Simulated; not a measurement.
# MnSi (F-43m): further runs

The runs below take MnSi through single point, relaxation of cell and atoms, with B3LYP, HSE06, HSE03.

All numbers are computed with an electronic-structure code; they aren't measurements. Logs are shortened: lines on timing, memory, paths and dates and some standing lists are left out, and cuts for length are marked.

**1. Starting point**

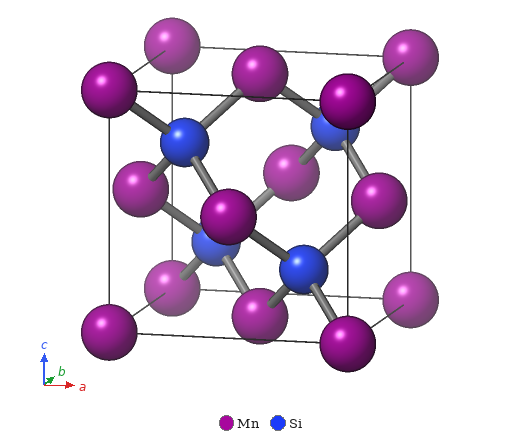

The structure, seen slightly off an axis (manganese purple, silicon blue).

The cell was built by a generator and needn't be a form met in nature.

**2. Single point, B3LYP, collinear spin, ferromagnetic start**

Contents of input:

```
crystal:
  lattice:
    - [0.0, 2.5272246, 2.5272246]
    - [2.5272246, 0.0, 2.5272246]
    - [2.5272246, 2.5272246, 0.0]
  atoms:
    - { symbol: Mn, position: [0.0, 0.0, 0.0], spin: 4.0 }
    - { symbol: Si, position: [0.25, 0.25, 0.25] }
hamiltonian:
  xc: b3lyp
  pseudopotentials: { kind: paw }
magnetization:
  spin_polarized: true
kpoints:
  mp_grid: { grid: [5, 5, 5] }
scf:
  occupations: { method: fermi_dirac, width: 0.05 }
output:
  forces: true
  stress: true
  eigenvalues: true
```

Potentials or basis: built-in PAW.

The log of the run:

```text
Warning: output.stress: scf.convergence.dr2_threshold = 1e-7 eV (the SCF's general default) is looser than the 2e-10 eV advised for a printed stress (1e-10 eV for each atom of the cell: 2). What an SCF threshold leaves in a stress goes as its square root, and in the free energy as the threshold itself, and one threshold admits the most on a small cell: of the crystals measured, under no hybrid functional and no lock of the moments, on runs that ended without the residual-converged pass, on stresses that held no estimate of that error, the worst erred by over 100 MPa in a component at 1e-7 eV an atom and by under 5 at 1e-10. Set scf.convergence.dr2_threshold to 2e-10 eV or tighter. The threshold is an SCF's pass mark: one that does not reach it within its budget of iterations ends unconverged, or closes short of it on a stop that the run arms, and scf.convergence.dr2_threshold's page says what that costs each kind of run
Warning: output.stress: scf.exx.energy_threshold = 1e-6 eV is looser than the 2e-8 eV advised for a stress under a hybrid functional (1e-8 eV for each atom of the cell: 2). Every SCF of the exchange loop can meet its threshold on dr2 while the loop round them stops early: no threshold on dr2 bounds what that leaves in the stress. Set scf.exx.energy_threshold to 2e-8 eV or tighter. The threshold is the loop's pass mark: a loop that does not reach it within its budget of cycles ends unconverged, and scf.exx.energy_threshold's page has the law
GPUs: using 1 of 1 available (devices: 1).
Engine: dft, x86_64-unknown-linux-gnu
Pseudopotentials: kind: paw
Pseudopotential: Mn, paw, valence charge 15, recommended cutoff 420 eV (normal), Mn.paw
Pseudopotential: Si, paw, valence charge 4, recommended cutoff 420 eV (normal), Si.paw
Functional definition: B3LYP
  parameter a0 = 0.2
  parameter ax = 0.72
  parameter ac = 0.81
  exchange = (1 - a0 - ax)*slater_x + ax*b88_x + a0*exact_x
  correlation = (1 - ac)*vwn_rpa_c + ac*lyp_c
device memory: the entry about to start is reckoned to put 0.7 GiB on a device that reports 63.8 GiB free (of which the cap on the GPU budget leaves the run 18.0 GiB)
GPU FFT provider: cuFFT
GPU libraries: cuBLAS 13.8.2, cuFFT 12.4.0, cuSOLVER 12.3.4
Crystal: 2 atoms, lattice volume = 32.282 Å³
Basis set: ecut = 420 eV, 609 PW (Γ), exchange–correlation on 48×48×48 points (8 copies of the dense FFT grid, shifted against one another)
Bands: 16, of which v1, the nominal top of the filled ones, is band 10 counted from 1 (9 counted from 0)
Symmetry: 24 space group operations
Space group: F-43m (ITA 216), of the structure as read, at distance tolerance 3.2e-5 Å
Magnetic group: BNS 216.74 (UNI 1576), of the structure as read, at distance tolerance 3.2e-5 Å
k-points: 10 of 125 (time reversal used)
Non-local potential: Mn, projectors of the file, l = 0: 3, l = 1: 2, l = 2: 3, l = 3: 1
Non-local potential: Si, projectors of the file, l = 0: 2, l = 1: 2, l = 2: 2
PAW form: soft (Blöchl's): semilocal exchange-correlation on the pseudo side does not see the compensation charge
PAW frozen core: Mn, regenerated for the run's functional, and the local potential with it (the file was generated under x = pbe(κ = 0.804, μ = 0.2195149727645171), c = pbe(β = 0.06672455060314922))
PAW frozen core: Si, regenerated for the run's functional, and the local potential with it (the file was generated under x = pbe(κ = 0.804, μ = 0.2195149727645171), c = pbe(β = 0.06672455060314922))
PAW one-centre angular grid: Mn, 590 points (default); XC on 64 Gauss nodes
PAW one-centre angular grid: Si, 110 points (default); XC on 64 Gauss nodes
Initial density: superposition of atomic densities (chi_scale 0.1, normalization cell)
Starting moments: Σ|m| = 4 μB on 1 of 2 sites
Initial wavefunctions: pseudopotential atomic-orbital guess
GPU buffer pool allocated for 13824 grid points (all kernels)
GPU transforms: local potential and band sums: pruned to the plane-wave sphere, on 24×24×24
Functional: x = 0.1 slater + 0.9 b88, c = 0.19 vwn_rpa + 0.81 lyp, warm-up for x = 0.08 slater + 0.72 b88 + 0.2 exact, c = 0.19 vwn_rpa + 0.81 lyp
iter 1 solved again at ethr=8.48e-3 eV; its pass at ethr=1.00e-1 eV (dr2=1.61e0 eV) is discarded
SCF iter   1: F=—  HF=-4541.667894 eV  |F-HF|=—  |Δ(HF+E_count)|=         —  Δρ=1.05e-1 (↑5.61e-2 ↓1.05e-1)  dr2=1.62e0  dr2_m=1.76e0  M=2.426 μB ∫|m|=2.872 μB  β_m=0.30  ethr=8.48e-3  ⟨swp⟩=2.6  Hψ=1707  notcnv=0
preconditioner: auto → Kerker (q_TF=auto, 2.498 Å⁻¹)  [metal: Δε(μ)=0.060 eV  Ē_g=9.068 eV  σ=0.050 eV  W_gap=0.29  n_scr=14 (ndim 8)  ℏωp=21.7 eV  f_vac=0.000  D(μ)=2.81/eV (n_scr^D=26)]
spin=Collinear: Kerker preconditioning applied to the charge; magnetization (m = ρ↑ − ρ↓) channel mixes plain (no charge-response kernel on spin).
SCF iter   2: F=—  HF=-4541.779272 eV  |F-HF|=—  |Δ(HF+E_count)|=   1.11e-1  Δρ=6.68e-2 (↑6.68e-2 ↓6.53e-2)  dr2=4.26e-1  dr2_m=1.20e0  M=2.293 μB ∫|m|=2.784 μB  β_m=0.30  ethr=8.48e-3  ⟨swp⟩=2.0  Hψ=641  notcnv=0
preconditioner: auto → none  [insulator: Δε(μ)=0.151 eV  Ē_g=8.919 eV  σ=0.050 eV  W_gap=0.50  n_scr=14 (ndim 8)  ℏωp=21.7 eV  f_vac=0.000  D(μ)=1.96/eV (n_scr^D=14)]
[... 107 lines left out ...]
Mixer restart at iter 6: flushing history
SCF iter   7: F=—  HF=-4542.059979 eV  |F-HF|=—  |Δ(HF+E_count)|=   1.62e-5  Δρ=1.15e-4 (↑1.15e-4 ↓1.03e-4)  dr2=1.55e-6  dr2_m=3.47e-6  M=2.328 μB ∫|m|=3.256 μB  β_m=0.69  ethr=4.22e-11  ⟨swp⟩=5.0  Hψ=1332  notcnv=0
SCF iter   8: F=—  HF=-4542.059984 eV  |F-HF|=—  |Δ(HF+E_count)|=   5.43e-6  Δρ=1.05e-4 (↑9.50e-5 ↓1.05e-4)  dr2=6.34e-7  dr2_m=2.92e-6  M=2.328 μB ∫|m|=3.257 μB  β_m=0.67  ethr=4.22e-11  ⟨swp⟩=5.0  Hψ=1223  notcnv=0
SCF iter   9: F=—  HF=-4542.059992 eV  |F-HF|=—  |Δ(HF+E_count)|=   7.57e-6  Δρ=1.31e-4 (↑1.31e-4 ↓7.18e-5)  dr2=1.24e-5  dr2_m=2.74e-7  M=2.328 μB ∫|m|=3.261 μB  β_m=0.32  ethr=4.22e-11  ⟨swp⟩=5.5  Hψ=1434  notcnv=0  recentre
SCF iter  10: F=—  HF=-4542.059989 eV  |F-HF|=—  |Δ(HF+E_count)|=   2.84e-6  Δρ=3.64e-5 (↑2.04e-5 ↓3.64e-5)  dr2=9.38e-8  dr2_m=2.38e-7  M=2.328 μB ∫|m|=3.260 μB  β_m=0.48  ethr=4.22e-11  ⟨swp⟩=5.1  Hψ=1379  notcnv=0
SCF iter  11: F=-4542.059989 eV  HF=-4542.059989 eV  |F-HF|=3.70e-9  |Δ(HF+E_count)|=   1.84e-7  Δρ=4.40e-6 (↑1.23e-6 ↓4.40e-6)  dr2=6.10e-9  dr2_m=1.59e-9  M=2.328 μB ∫|m|=3.261 μB  ethr=4.22e-11  ⟨swp⟩=5.0  Hψ=1130  notcnv=0
SCF 6 converged in 11 iterations: F = -4542.059989 eV  dr2 = 6.10e-9
  Residual-converged pass: ⟨swp⟩=1.9  Hψ=373  notcnv=0  max |occ|·‖R‖ = 2.3e-6 eV (tolerance 2.4e-6 eV)  dr2=6.10e-9  dr2_m=1.59e-9  dr2_onsite=1.94e-9  max |Δocc| = 4.5e-15
hybrid outer 5: dexx = +5.430e-4 eV, tail = 4.80e-5 eV, magnetization grown 1.0290 times (not accepted), Δε = 2.64e-2 eV (about 1.33e-2 eV left of the loop's levels)
GPU FFT provider: cuFFT
GPU libraries: cuBLAS 13.8.2, cuFFT 12.4.0, cuSOLVER 12.3.4
GPU buffer pool allocated for 13824 grid points (all kernels)
GPU transforms: local potential and band sums: pruned to the plane-wave sphere, on 24×24×24
Exchange kernel: α = 0.2000, full range, Wigner–Seitz truncation, v(0) = 8786.7140 eV·Å³, q-mesh 5×5×5, nearest image of the exchange supercell L = 17.87 Å, pair-density grid 15×15×15, without the augmentation charges, whose exchange is taken in its separable form by FFT convolution over the k-point mesh (sized by the pseudopotential files, 20×20×20 at the most), smooth part of the exact exchange by density-matrix convolution in up to 1.23 GiB of GPU memory as planned if the GPU has room (build and FFT work areas not counted)
Frozen-core exchange: fock
SCF iter   1: F=—  HF=-4542.059988 eV  |F-HF|=—  |Δ(HF+E_count)|=         —  Δρ=8.91e-6 (↑8.82e-6 ↓8.91e-6)  dr2=7.28e-8  dr2_m=3.01e-9  M=2.328 μB ∫|m|=3.260 μB  β_m=0.30  ethr=2.17e-8  ⟨swp⟩=3.1  Hψ=713  notcnv=0
preconditioner: auto → none  [insulator: Δε(μ)=0.470 eV  Ē_g=10.888 eV  σ=0.050 eV  W_gap=0.87  n_scr=14 (ndim 8)  ℏωp=21.7 eV  f_vac=0.000  D(μ)=0.42/eV (n_scr^D=0)]
SCF iter   2: F=—  HF=-4542.059988 eV  |F-HF|=—  |Δ(HF+E_count)|=   1.73e-8  Δρ=4.81e-6 (↑4.81e-6 ↓4.55e-6)  dr2=1.75e-8  dr2_m=1.98e-9  M=2.328 μB ∫|m|=3.260 μB  β_m=0.28  ethr=3.59e-10  ⟨swp⟩=4.0  Hψ=649  notcnv=0
SCF iter   3: F=-4542.059988 eV  HF=-4542.059988 eV  |F-HF|=9.94e-10  |Δ(HF+E_count)|=   2.98e-9  Δρ=3.43e-6 (↑3.19e-6 ↓3.43e-6)  dr2=6.38e-9  dr2_m=1.21e-9  M=2.328 μB ∫|m|=3.260 μB  ethr=8.10e-11  ⟨swp⟩=2.1  Hψ=517  notcnv=0
SCF 7 converged in 3 iterations: F = -4542.059988 eV  dr2 = 6.38e-9
  Residual-converged pass: ⟨swp⟩=3.0  Hψ=657  notcnv=0  max |occ|·‖R‖ = 2.1e-6 eV (tolerance 2.4e-6 eV)  dr2=6.32e-9  dr2_m=1.23e-9  dr2_onsite=1.25e-9  max |Δocc| = 6.1e-14
hybrid outer 6: dexx = +2.196e-8 eV, tail = 2.18e-8 eV, Δε = 5.73e-4 eV (about 2.02e-4 eV left of the loop's levels), ΔF = 4.05e-17 eV/Å (tail 1.43e-17)
this state was not tested for a lower state beside it, because the functional holds exact exchange (a hybrid, or Hartree-Fock), whose exchange loop this test does not read (fock_operator); the stability check (scf.self_checks: high) cannot read this state: a pseudopotential is PAW: the check reads norm-conserving sets alone
hybrid SCF converged: 6 outer / 39 inner (+18 warm-up), last move |dexx| = 2.20e-8 eV, tail = 2.18e-8 eV
Magnetization: 2.3280 μB (10.6640 up, 8.3360 down)
Absolute magnetization: 3.2607 μB (∫|ρ↑−ρ↓|, with the PAW one-centre terms)
Spin contamination: 0.3031 ħ² per cell (⟨S²⟩ above its minimum at these occupations)
Per-site moments (μB) at R_I (Å): [(2.575555237653057, 0.9028142906759486), (-0.2188133074934631, 0.9028142906759486)]
Free energy (F): -4542.059988 eV
Frozen-core exchange: fock
Harris-Foulkes:  -4542.059988 eV  (|F-HF|=9.94e-10)
Internal energy: -4542.056282 eV  (E = F + TS)
E sigma→0 (E₀):  -4542.058135 eV
Entropy (-TS):   -0.003706 eV (-1.853 meV/atom)
Fermi energy:    10.550328 eV
--- Per-component energies (eV) ---
  E_band       = -322.048847
  E_kinetic    = 353.725004
  E_local      = -2515.255838  (includes V_loc(G=0)·N_el)
  E_nonlocal   = 273.619916
  E_hartree    = 1054.225570
  E_xc         = -139.296812
  E_vxc        = -157.499189  (∫ρ·V_xc dr)
  E_exx        = -62.446209  (= α·E_x^exact, valence–valence)
  E_paw        = -1795.452093  (= ΣΔE_a)
  E_vpaw       = -260.194549  (= ΣTr[D̂ρ^β])
  E_aug_tail   = -0.000004  (compensation charges beyond the density's cutoff)
  E_ewald      = -1711.029646
  E_core_change = -0.146170  (= ΣΔE_core)
  E_smearing   = -0.003706  (= −TS)
  E_closure    = -0.000001  (closes the sum)
  Σ components = -4542.059988   (vs F -4542.059988, Δ=0.00e0)
--- Forces (eV/Å), atoms counted from 1 ---
  atom   1  Mn     0.00000000    -0.00000000    -0.00000000
  atom   2  Si     0.00000000    -0.00000000    -0.00000000
  max |Σ_I F_I| component: 2.96e-16 eV/Å
--- Stress (GPa, compression-positive) ---
       26.533891      -0.000000       0.000000
        0.000000      26.533891      -0.000000
        0.000000      -0.000000      26.533891
  P = ⅓ Tr σ = 26.5339 GPa (265.339 kbar)
--- Band table (eV; the first three rows and the last of 20) ---
  k-point 0 ↑: bands = ["-74.6796", "-42.3795", "-42.3795", "-42.3795", "-1.0670", "5.8310", "5.8310", "5.8310", "6.6313", "6.6313", "18.2092", "18.2092", "18.2092", "19.3167", "19.3167", "19.3167"]
  k-point 1 ↑: bands = ["-74.6792", "-42.3849", "-42.3804", "-42.3804", "-0.3922", "5.6252", "5.9486", "5.9486", "6.6562", "6.6562", "13.8755", "16.8503", "16.8503", "19.6851", "20.5520", "20.5520"]
  k-point 2 ↑: bands = ["-74.6787", "-42.3931", "-42.3819", "-42.3819", "1.1496", "5.3849", "5.9084", "5.9084", "7.0187", "7.0187", "9.2286", "15.5784", "15.5784", "19.1736", "20.2755", "20.2755"]
  k-point 9 ↓: bands = ["-71.1209", "-38.6476", "-38.6411", "-38.6343", "1.9714", "6.3066", "7.5410", "8.9432", "10.0568", "11.6775", "13.1680", "13.6776", "15.2932", "20.4544", "20.8972", "22.5051"]
```

Run time: 18 s. Hardware: 1 × NVIDIA H100 80GB HBM3 with 2 threads of AMD EPYC 7R13 (Zen 3), shared host; peak memory 1.4 GiB.

Results:

```
Free energy            : -4542.0600 eV
Pressure               : 26.5 GPa
Band gap on the k mesh : none (metal or under the smearing width)
Net moment             : 2.33 μB per cell
Absolute moment        : 3.26 μB per cell
Site moments           : Mn +2.58; Si -0.22 μB
```

Caveat: the k mesh is coarse (spacing up to 0.43 Å⁻¹), so the values aren't converged, least of all with exact exchange; the magnetic or orbital state may not be the lowest; so large a pressure means that the cell lies far from this level's equilibrium, or that cutoff or potentials fall short; the PAW data sets come from PBE, with cores solved anew for the run's functional, which leaves a small shift of forces and pressure; the thresholds are loose for stress.

**3. Relaxation of cell and atoms, B3LYP, collinear spin, ferromagnetic start**

input: that of step 2 with these lines changed.

```diff
@@ -21 +21,5 @@
   eigenvalues: true
+relax:
+  f_tol: 0.01
+  max_steps: 40
+  cell: { stress_tol: 0.05 }
```

Potentials or basis: built-in PAW.

It took 2.2 min on 1 × NVIDIA H100 80GB HBM3 with 2 threads of AMD EPYC 7R13 (Zen 3), shared host; peak memory 1.7 GiB.

The run converged. Its results:

- Free energy: -4543.1826 eV
- Relaxed volume: 23.45 Å³/atom
- Relaxed cell: a = 4.048 Å, b = 4.048 Å, c = 4.048 Å, α = 60.00°, β = 60.00°, γ = 60.00°
- Space group after relaxing (to 0.05 Å): F-43m (No. 216)
- Energy gained by relaxing: 561.3 meV/atom
- Ionic steps: 9
- Pressure after relaxing: 0.0 GPa
- Band gap on the k mesh: none (metal or under the smearing width)
- Net moment: 3.00 μB per cell
- Absolute moment: 4.80 μB per cell
- Site moments: Mn +3.71; Si -0.48 μB

Step by step:
```
step  energy change (eV)  largest force (eV/Å)  volume (Å³)
   1              0.0000                0.0000        32.28
   2             -0.6619                0.0000        36.61
   3             -1.0280                0.0000        41.99
   4             -1.0877                0.0000        45.07
   5             -1.0894                0.0000        45.81
   6             -1.1190                0.0000        45.81
   7             -1.1222                0.0000        46.65
   8             -1.1223                0.0000        46.90
   9             -1.1226                0.0000        46.90
```

Final structure:
```yaml
crystal:
  lattice:
    - [0.00000, 2.86233, 2.86233]
    - [2.86233, 0.00000, 2.86233]
    - [2.86233, 2.86233, 0.00000]
  atoms:
    - { symbol: Mn, position: [0.00000, 0.00000, 0.00000] }
    - { symbol: Si, position: [0.25000, 0.25000, 0.25000] }
```

Levels at points of the mesh, in eV from the Fermi level:
Spin up:
```
           k point  band 7  band 8  band 9  band 10  band 11  band 12  band 13  band 14  band 15  band 16
(0.00, 0.00, 0.00)   -4.32   -4.32   -3.89    -3.89     5.37     5.37     5.37     6.91     7.71     7.71
```
Spin down:
| k point | band 4 | band 5 | band 6 | band 7 | band 8 | band 9 | band 10 | band 11 | band 12 | band 13 |
| --- | --- | --- | --- | --- | --- | --- | --- | --- | --- | --- |
| (0.00, 0.00, 0.00) | -48.17 | -9.90 | -1.06 | -1.06 | -1.06 | 3.05 | 3.05 | 6.79 | 6.79 | 6.79 |

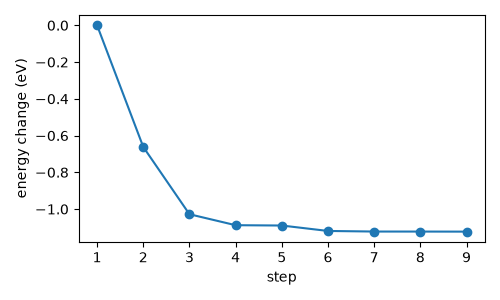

Energy along the run.

Caveat: the k mesh is coarse (spacing up to 0.43 Å⁻¹), so the values aren't converged, least of all with exact exchange; the magnetic or orbital state may not be the lowest; the volume moved by over 15 % within the run, which can make the end points rough; the plane-wave basis is chosen anew once the cell has moved, so the energies of steps on either side of that aren't comparable; the PAW data sets come from PBE, with cores solved anew for the run's functional, which leaves a small shift of forces and pressure.

(Continued in part 2 of 2.)
